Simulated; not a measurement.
Single-point calculation of SiC

SiC (4 atoms in the cell), computed with DFT, r2SCAN, plane waves, PAW, no spin polarisation.

The structure was built on a prototype by a generator. The geometry comes from this level: r2SCAN. Figures and captions count atoms from 1; the log counts them from 0 in places.

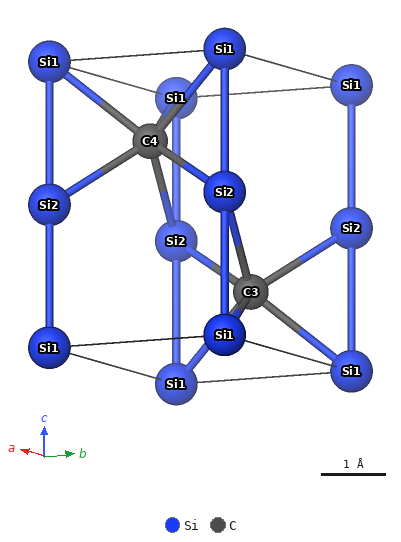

**Figure 1.** The structure (ball-and-stick view of the cell of the calculation, seen at an oblique angle; atoms are numbered from 1 in the order of the input). An atom can appear more than once, as a periodic image. Near neighbours in the periodic cell (some may lie outside the picture): Si has 6 C at 2.03 Å and 2 Si at 2.35 Å; C has 6 Si at 2.03 Å.

### Key numbers

```csv
quantity,value
outcome,converged
space group (tolerance 0.01 Å),P6₃/mmc (194)
electrons treated,16
free energy,−1779.2662 eV
Fermi energy,13.810 eV
band gap,none (metallic)
pressure,−0.02 GPa
largest force (length of the vector),under 0.001 eV/Å
hardware,"2 threads of Arm Neoverse V1, 24 GiB of memory available, shared host"
wall time,4.4 s (CPU time 8 s)
peak memory,0.4 GiB
```

### The input
```yaml
crystal:
  lattice:
    - [2.8568528442, 0.0, 0.0]
    - [-1.4284264221, 2.4741071379, 0.0]
    - [0.0, 0.0, 4.7019938926]
  atoms:
    - { symbol: Si, position: [0.0, 0.0, 0.0] }
    - { symbol: Si, position: [0.0, 0.0, 0.5] }
    - { symbol: C, position: [0.3333333333, 0.6666666667, 0.25] }
    - { symbol: C, position: [0.6666666667, 0.3333333333, 0.75] }
kpoints:
  mp_grid: { grid: [12, 12, 6] }
  band_path:
    path:
      - [0.0, 0.0, 0.0]
      - [0.5, 0.0, 0.0]
      - [0.3333333333, 0.3333333333, 0.0]
      - [0.0, 0.0, 0.5]
      - [0.5, 0.0, 0.5]
      - [0.3333333333, 0.3333333333, 0.5]
    npoints: 1
hamiltonian:
  xc: r2scan
scf:
  occupations: { method: fermi_dirac, width: 0.02 }
  n_extra_bands: 5
output:
  forces: true
  stress: true
  eigenvalues: true
  write_density: true
  write_potential: true
  elf: true
  volumetric_format: npy
```

Launched with:
```bash
dft run input.yaml --threads 2 --pin off --max-ram 2211MiB --backend cpu --events-out ev --progress --plain --runs-dir out
```

### Output
```
scf.n_extra_bands = 5 over 8 filled bands (N_el = 16.0): the run solves 13 bands
Engine: dft, aarch64-unknown-linux-gnu
Pseudopotentials: kind: paw
Pseudopotential: Si, paw, valence charge 4, recommended cutoff 500 eV (meta_gga), Si.paw
Pseudopotential: C, paw, valence charge 4, recommended cutoff 500 eV (meta_gga), C.paw
Functional definition: r2SCAN
  parameter k0 = 0.174
  parameter k1 = 0.065
  parameter a1 = 4.9479
  exchange = r2scan_x(k0 = k0, k1 = k1, a1 = a1)
  correlation = r2scan_c
Crystal: 4 atoms, lattice volume = 33.234 Å³
Basis set: ecut = 500 eV, 833 PW (Γ), exchange–correlation on 96×96×144 points (64 copies of the dense FFT grid, shifted against one another)
Bands: 13, of which v1, the nominal top of the filled ones, is band 8 counted from 1 (7 counted from 0)
Symmetry: 24 space group operations
Space group: P63/mmc (ITA 194), of the structure as read, at distance tolerance 3.2e-5 Å
k-points: 76 of 864
Non-local potential: Si, projectors of the file, l = 0: 2, l = 1: 2, l = 2: 2
Non-local potential: C, projectors of the file, l = 0: 2, l = 1: 2, l = 2: 1
PAW form: soft (Blöchl's): semilocal exchange-correlation on the pseudo side does not see the compensation charge
PAW frozen core: Si, regenerated for the run's functional (the file was generated under x = pbe(κ = 0.804, μ = 0.2195149727645171), c = pbe(β = 0.06672455060314922))
PAW frozen core: C, regenerated for the run's functional (the file was generated under x = pbe(κ = 0.804, μ = 0.2195149727645171), c = pbe(β = 0.06672455060314922))
PAW one-centre angular grid: Si, 302 points (default); XC on 160 Gauss nodes
PAW one-centre angular grid: C, 302 points (default); XC on 239 of its mesh's 2573 points in the sphere
Initial density: superposition of atomic densities (neutral atoms: chi_scale 0, normalization atom), corrected by the library's trained network
Initial wavefunctions: pseudopotential atomic-orbital guess
Functional: x = r2scan, c = r2scan; τ floored in thin density (d = 2e-4 eV/Å³)
SCF iter   1: F=—  HF=-1779.118144 eV  |F-HF|=—  |Δ(HF+E_count)|=         —  Δρ=1.06e-2  dr2=3.63e-2  dr2_τ=3.94e-1  ethr=1.77e-3  ⟨swp⟩=6.4  Hψ=7069  notcnv=0
preconditioner: auto → none  [insulator: Δε(μ)=0.095 eV  Ē_g=14.056 eV  σ=0.020 eV  W_gap=0.58  n_scr=2 (ndim 8)  ℏωp=25.8 eV  f_vac=0.000  D(μ)=0.52/eV (n_scr^D=2)  ε∞_Penn≈4.4]
SCF iter   2: F=—  HF=-1779.265580 eV  |F-HF|=—  |Δ(HF+E_count)|=   1.47e-1  Δρ=5.94e-3  dr2=6.39e-3  dr2_τ=3.66e-4  ethr=2.27e-4  ⟨swp⟩=2.2  Hψ=2536  notcnv=0  defer=71
SCF iter   3: F=—  HF=-1779.266146 eV  |F-HF|=—  |Δ(HF+E_count)|=   5.66e-4  Δρ=1.18e-3  dr2=2.66e-4  dr2_τ=6.83e-5  ethr=3.99e-5  ⟨swp⟩=3.0  Hψ=1835  notcnv=0  defer=71
SCF iter   4: F=—  HF=-1779.266206 eV  |F-HF|=—  |Δ(HF+E_count)|=   6.02e-5  Δρ=1.94e-4  dr2=9.29e-6  dr2_τ=6.81e-7  ethr=1.66e-6  ⟨swp⟩=2.4  Hψ=1455  notcnv=0  defer=71
SCF iter   5: F=—  HF=-1779.266207 eV  |F-HF|=—  |Δ(HF+E_count)|=   1.59e-6  Δρ=6.03e-5  dr2=7.39e-7  dr2_τ=3.05e-8  ethr=5.80e-8  ⟨swp⟩=2.0  Hψ=1504  notcnv=0  defer=71
SCF iter   6: F=-1779.266208 eV  HF=-1779.266208 eV  |F-HF|=2.47e-8  |Δ(HF+E_count)|=   6.81e-7  Δρ=1.14e-5  dr2=2.82e-8  dr2_τ=4.39e-10  ethr=6.25e-10  ⟨swp⟩=13.4  Hψ=7724  notcnv=0
SCF 1 converged in 6 iterations: F = -1779.266208 eV  dr2 = 2.82e-8
  greatest PAW one-centre occupation: 0.663 electrons in one spin orbital (limit 2), on the C atom at site 3 (counted from 0), in its partial waves of l = 0
```

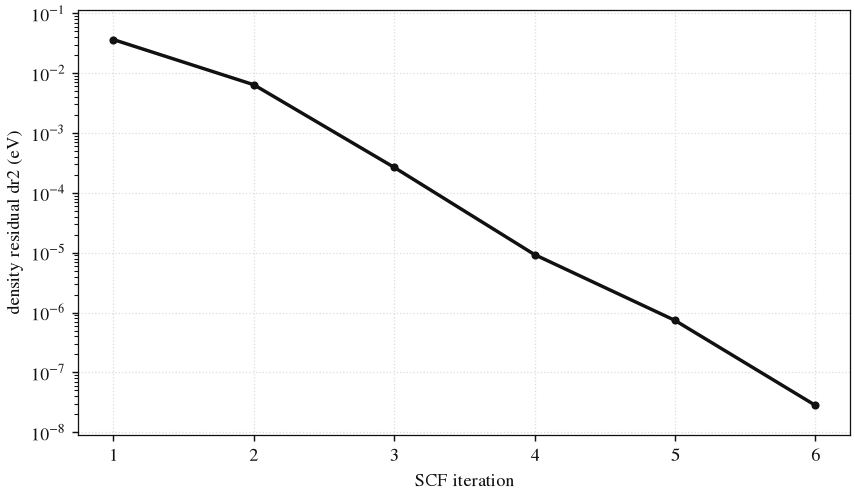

**Figure 2.** Convergence of the self-consistent field: density residual dr2 against the SCF iteration. The residual falls at every step.

```
NSCF: frozen V_eff on 6 k-points
SCF converged after 6 iterations
Free energy (F): -1779.266208 eV
Harris-Foulkes:  -1779.266208 eV  (|F-HF|=2.47e-8)
Internal energy: -1779.265646 eV  (E = F + TS)
E sigma→0 (E₀):  -1779.265927 eV
Entropy (-TS):   -0.000562 eV (-0.140 meV/atom)
Fermi energy:    13.809923 eV
--- Per-component energies (eV) ---
  E_band       = 100.858481
  E_kinetic    = 280.800496
  E_local      = -109.533606  (includes V_loc(G=0)·N_el)
  E_nonlocal   = 96.351253
  E_hartree    = 40.466619
  E_xc         = -204.990341
  E_vxc        = -241.559638  (∫ρ·V_xc dr)
  E_paw        = -1240.008315  (= ΣΔE_a)
  E_vpaw       = -17.817554  (= ΣTr[D̂ρ^β])
  E_aug_tail   = 0.000016  (compensation charges beyond the density's cutoff)
  E_vtau       = 11.685960  (kinetic-family band-sum trace: ∫τ·v_τ [+ j·A + Jᵃ·Aᵃ] dr)
  E_ewald      = -642.149355
  E_core_change = -0.202413  (= ΣΔE_core)
  E_smearing   = -0.000562  (= −TS)
  E_closure    = 0.000000  (closes the sum)
  Σ components = -1779.266208   (vs F -1779.266208, Δ=0.00e0)
--- Forces (eV/Å), atoms counted from 1 ---
  atom   1  Si    -0.00000000    -0.00000000     0.00000000
  atom   2  Si    -0.00000000    -0.00000000     0.00000000
  atom   3  C      0.00000000     0.00000000     0.00000000
  atom   4  C      0.00000000    -0.00000000    -0.00000000
  max |Σ_I F_I| component: 1.48e-16 eV/Å
--- Stress (GPa, compression-positive) ---
       -0.030727      -0.000000      -0.000000
        0.000000      -0.030727      -0.000000
       -0.000000      -0.000000       0.008660
  P = ⅓ Tr σ = -0.0176 GPa (-0.176 kbar)
--- Band table (eV; the first three rows and the last of 76) ---
  k-point 0: bands = ["-5.4590", "-0.3497", "1.9966", "12.9456", "12.9456", "13.5713", "13.5713", "14.0824", "19.5385", "19.9841", "22.2226", "22.5924", "22.5924"]
  k-point 1: bands = ["-5.2855", "-1.3525", "3.2865", "12.9813", "13.0061", "13.0061", "13.5540", "13.5540", "19.6787", "19.9971", "22.1040", "22.1040", "22.8126"]
  k-point 2: bands = ["-4.7677", "-2.7498", "5.5311", "10.6552", "13.1621", "13.1621", "13.4857", "13.4857", "19.8591", "20.0116", "21.4852", "21.4852", "21.8007"]
  k-point 75: bands = ["1.6445", "1.6445", "3.7513", "3.7513", "5.2590", "5.2590", "12.5795", "12.5795", "18.3104", "18.3104", "19.0435", "19.0435", "24.5243"]
```

### File bands.tsv
```
# k_distance	band_0	band_1	band_2	band_3	band_4	band_5	band_6	band_7	band_8	band_9	band_10	band_11	band_12
# fermi_ev = 13.809923
# lock_threshold_ev = 1e-6
# [0, 0, 0] at k_distance = 0.000000
# [0.5, 0, 0] at k_distance = 1.269788
# [0.3333333333, 0.3333333333, 0] at k_distance = 2.002901
# [0, 0, 0.5] at k_distance = 3.614183
# [0.5, 0, 0.5] at k_distance = 4.883971
# [0.3333333333, 0.3333333333, 0.5] at k_distance = 5.617084
# levels_relative_to = fermi_ev
# free_energy_ev = -1779.266208
# largest_residual_norms_ev = 8.525e-4 8.970e-4 7.690e-4 1.067e-3 7.040e-4 8.077e-4 9.795e-4 8.981e-4 1.084e-3 1.065e-3 2.745e-3 1.929e-3 1.733e-3
0.000000	-19.268947	-14.159646	-11.813295	-0.864350	-0.864350	-0.238590	-0.238590	0.272521	5.728618	6.174210	8.412642	8.782488	8.782488
1.269788	-14.005626	-13.822619	-8.838799	-8.648389	-7.128276	-5.219341	-4.270954	-0.984532	2.363761	3.612543	5.987581	6.238151	10.699145
2.002901	-12.553011	-12.553011	-11.521754	-7.527330	-5.672743	-5.672743	-5.441713	-5.441713	-0.933456	9.736699	9.736699	9.899199	11.402246
3.614183	-17.724671	-17.724671	-5.755472	-5.755472	-0.463748	-0.463748	-0.463748	-0.463748	6.165287	6.165287	7.536053	7.536053	7.536053
4.883971	-13.249683	-13.249683	-11.085445	-11.085445	-3.153414	-3.153414	-3.028203	-3.028203	3.109537	3.109537	4.788214	4.788214	10.541756
5.617084	-12.165407	-12.165407	-10.058596	-10.058596	-8.550936	-8.550936	-1.230410	-1.230410	4.500512	4.500512	5.233607	5.233607	10.714349
```

### File v_z.tsv
```
# z_ang	v_es[eV]	v_tot[eV]
# format = dft-planar-average/11
# xc	r2scan
# density_cutoff_ev	2000
# datasets	Si=:simpson_from_first_knot:soft:shift=0	C=:simpson_from_first_knot:soft:shift=0
# lattice	2.856852844	0.000000000	0.000000000
# lattice	-1.428426422	2.474107138	0.000000000
# lattice	0.000000000	0.000000000	4.701993893
# sites	4
# site	14	0.000000000	0.000000000	0.000000000
# site	14	0.000000000	0.000000000	2.350996946
# site	6	0.000000000	1.649404759	1.175498473
# site	6	1.428426422	0.824702379	3.526495419
0.000000	-2.391161e0	-1.509055e1
0.130611	-1.876804e0	-1.455248e1
0.261222	-4.419422e-1	-1.314972e1
0.391833	1.605310e0	-1.121205e1
0.522444	3.707150e0	-9.411474e0
0.653055	5.040894e0	-8.499705e0
0.783666	5.178945e0	-8.759617e0
0.914277	4.380613e0	-9.728182e0
1.044888	3.422824e0	-1.064735e1
1.175498	3.020941e0	-1.106386e1
1.306109	3.422824e0	-1.064735e1
1.436720	4.380613e0	-9.728182e0
1.567331	5.178945e0	-8.759617e0
1.697942	5.040894e0	-8.499705e0
1.828553	3.707150e0	-9.411474e0
1.959164	1.605310e0	-1.121205e1
2.089775	-4.419422e-1	-1.314972e1
2.220386	-1.876804e0	-1.455248e1
2.350997	-2.391161e0	-1.509055e1
2.481608	-1.876804e0	-1.455248e1
2.612219	-4.419422e-1	-1.314972e1
2.742830	1.605310e0	-1.121205e1
2.873441	3.707150e0	-9.411474e0
3.004052	5.040894e0	-8.499705e0
3.134663	5.178945e0	-8.759617e0
3.265274	4.380613e0	-9.728182e0
3.395884	3.422824e0	-1.064735e1
3.526495	3.020941e0	-1.106386e1
3.657106	3.422824e0	-1.064735e1
3.787717	4.380613e0	-9.728182e0
3.918328	5.178945e0	-8.759617e0
4.048939	5.040894e0	-8.499705e0
4.179550	3.707150e0	-9.411474e0
4.310161	1.605310e0	-1.121205e1
4.440772	-4.419422e-1	-1.314972e1
4.571383	-1.876804e0	-1.455248e1
```

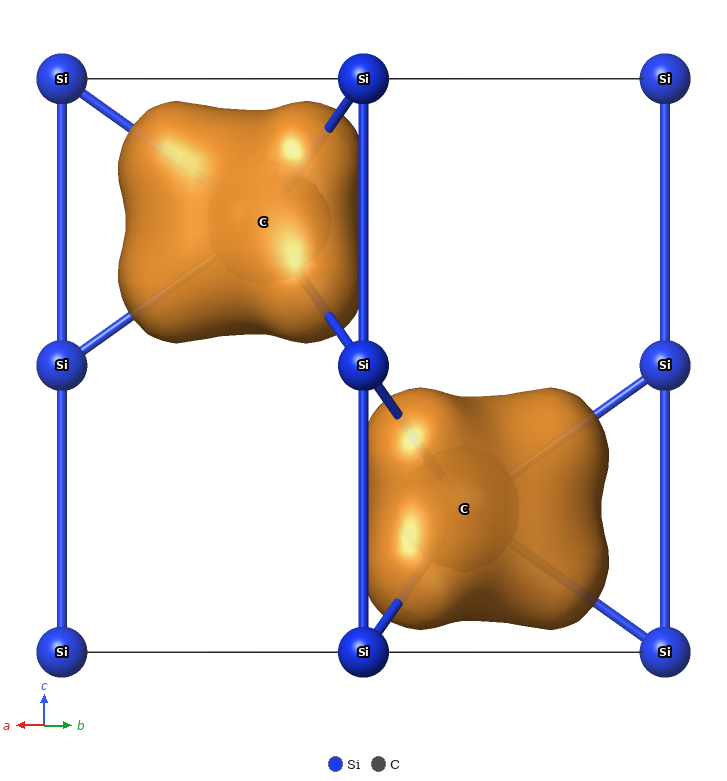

**Figure 3.** Isosurface of the ELF at 0.65 (orange), seen along [110]. Only the valence region is drawn (cores and ρ < 0.01 e/Å³ removed). Sticks mark near contacts. The outline is the cell set on symmetry axes. Profiles from the grid: Si–C (2.03 Å): the ELF peaks at about 0.85 between the atoms (a covalent bond). Si–Si (2.35 Å): the ELF is about 0.40 at the midpoint. The fields are those of the smooth PAW valence density.

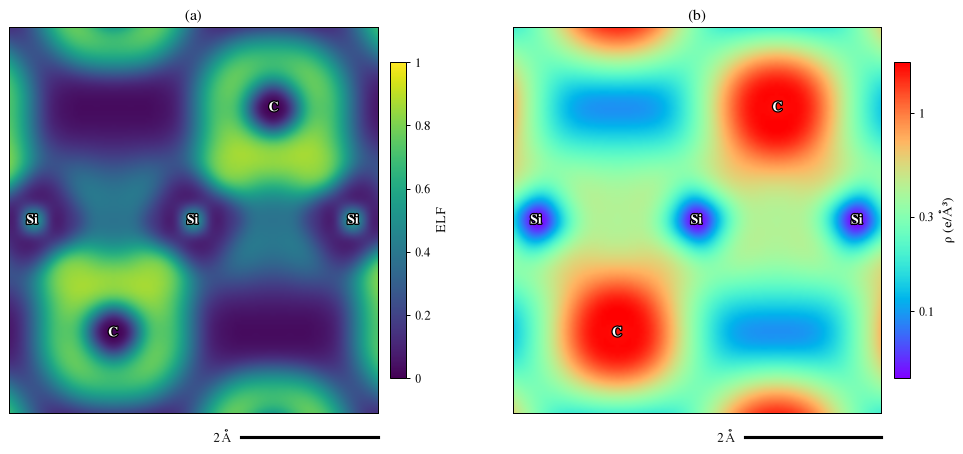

**Figure 4.** (a) ELF; (b) valence electron density on the (110) plane of the conventional cell. Si–Si (2.35 Å): ρ is about 0.41 e/Å³ halfway, a local maximum along the line; the ELF is about 0.40 at the midpoint. Away from the nuclei the density in this plane falls to 0.09 e/Å³ at its lowest.
